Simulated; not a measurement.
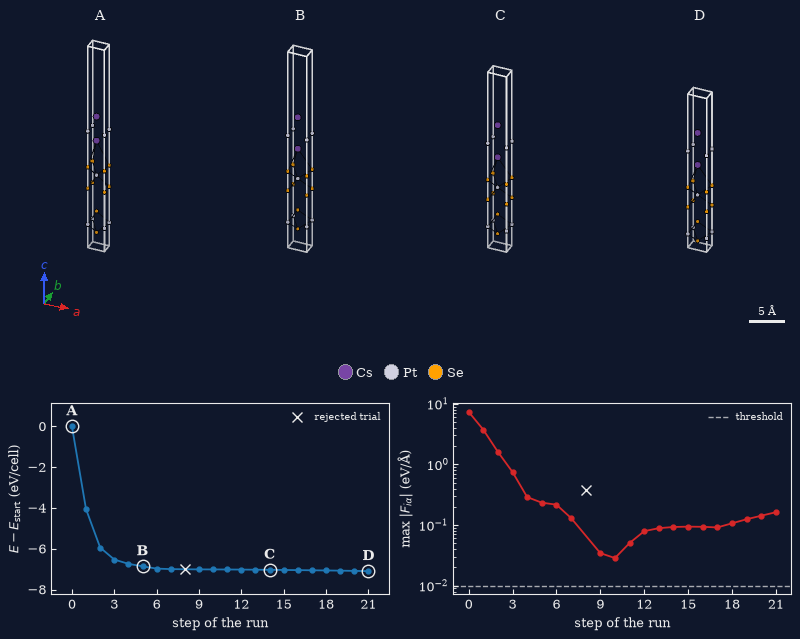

Frames of a relaxation of crystalline Cs$_{2}$Pt$_{3}$Se$_{4}$ (built on the Te2W3Se4-156 type type), marked on the history of the run. Style: ball-and-stick. Shown: the cell of the calculation, slightly off an axis.

Level of theory: DFT, PBEsol, plane waves, PAW.

The input:
```yaml
crystal:
  lattice:
    - [3.22907711, 0.0, 0.0]
    - [-1.61453856, 2.79646281, 0.0]
    - [0.0, 0.0, 29.92638413]
  atoms:
    - { symbol: Cs, position: [0.33333333, 0.66666667, 0.518478] }
    - { symbol: Cs, position: [0.33333333, 0.66666667, 0.638154] }
    - { symbol: Pt, position: [0.0, 0.0, 0.115652] }
    - { symbol: Pt, position: [0.0, 0.0, 0.578313] }
    - { symbol: Pt, position: [0.33333333, 0.66666667, 0.34696] }
    - { symbol: Se, position: [0.0, 0.0, 0.399555] }
    - { symbol: Se, position: [0.33333333, 0.66666667, 0.063092] }
    - { symbol: Se, position: [0.33333333, 0.66666667, 0.168238] }
    - { symbol: Se, position: [0.0, 0.0, 0.2944] }
kpoints:
  mp_grid: { grid: [9, 9, 2] }
hamiltonian:
  xc: pbesol
scf:
  occupations: { method: fermi_dirac, width: 0.03 }
relax:
  f_tol: 0.01
  cell: {}
  max_steps: 120
```

Launched with:
```bash
dft run input.yaml --threads 4 --pin off --max-ram 4608MiB --backend cpu --events-out ev --progress --plain --runs-dir out
```

### Describe the path.

The run was cut off at its time limit before the relaxation converged, so the last structure is only a point on the way. The largest move relative to the cell is that of Cs2, 2.05 Å along +c. By element the largest moves are Cs 2.05 Å, Pt 1.15 Å, Se 0.86 Å. The drawn cell changes as follows: a = b 3.229 → 3.640 Å (+12.7 %), c 29.926 → 22.821 Å (−23.7 %); the volume changes by −3.1 %. Among the contacts that change: Cs1–Cs2 3.581 → 4.759 Å, Se8–Se9 4.211 → 3.324 Å, Cs1–Pt4 2.585 → 3.262 Å, Cs2–Pt4 2.585 → 3.089 Å. Bond angles that change, for instance: Cs1–Se6–Pt5 102.5° → 90.2°, Se6–Pt5–Se9 80.3° → 69.5°, Se9–Pt5–Se9 82.9° → 92.4°. The space group stays P3m1 (No. 156). After 20 accepted moves (21 points after the start) the energy has fallen by 7.100 eV per cell of the calculation. The largest force component goes from 7.3 to 0.16 eV/Å. Pressure: 22.99 GPa at the start and 0.61 GPa at the end. The line search rejected the trial step at point 8 of the run, counted from 0. The run took 5.7 min on 4 threads of Arm Neoverse V1, on a shared host, peak memory 1 GiB. From step 0 to 5: Cs1 moves most (0.81 Å), volume +26.0 %, energy −6.864 eV per cell of the calculation. From step 5 to 14: Cs2 moves most (0.82 Å), volume −12.5 %, energy −0.171 eV per cell of the calculation. From step 14 to 21: Cs2 moves most (1.04 Å), volume −12.1 %, energy −64.5 meV per cell of the calculation.

| step | E − E(0), meV/atom | largest force component, eV/Å | pressure, GPa | volume, Å³/atom | note |
| --- | --- | --- | --- | --- | --- |
| 0 | 0.00 | 7.3479 | 22.99 | 30.026 |  |
| 1 | -451.35 | 3.7370 | 9.94 | 32.167 |  |
| 2 | -660.29 | 1.6041 | 2.82 | 35.982 |  |
| 3 | -725.68 | 0.7469 | 0.94 | 37.908 |  |
| 4 | -748.98 | 0.2887 | 0.08 | 38.695 |  |
| 5 | -762.69 | 0.2335 | -0.16 | 37.821 |  |
| 6 | -774.97 | 0.2164 | -0.06 | 36.877 |  |
| 7 | -777.75 | 0.1303 | 0.23 | 35.827 |  |
| 8 | -777.19 | 0.3777 | 0.65 | 35.449 | rejected |
| 9 | -779.26 | 0.0344 | 0.00 | 36.010 |  |
| 10 | -779.52 | 0.0285 | -0.04 | 35.759 |  |
| 11 | -779.83 | 0.0505 | -0.02 | 35.261 |  |
| 12 | -780.35 | 0.0791 | 0.03 | 34.492 |  |
| 13 | -781.04 | 0.0887 | 0.08 | 33.774 |  |
| 14 | -781.74 | 0.0927 | 0.15 | 33.089 |  |
| 15 | -782.49 | 0.0940 | 0.21 | 32.437 |  |
| 16 | -783.28 | 0.0934 | 0.28 | 31.817 |  |
| 17 | -784.15 | 0.0912 | 0.35 | 31.224 |  |
| 18 | -785.11 | 0.1067 | 0.41 | 30.658 |  |
| 19 | -786.19 | 0.1245 | 0.48 | 30.114 |  |
| 20 | -787.44 | 0.1423 | 0.55 | 29.593 |  |
| 21 | -788.91 | 0.1626 | 0.61 | 29.091 |  |

Limits of the set-up: without a dispersion correction the spacing of layers or molecules that only dispersion holds together is unreliable.
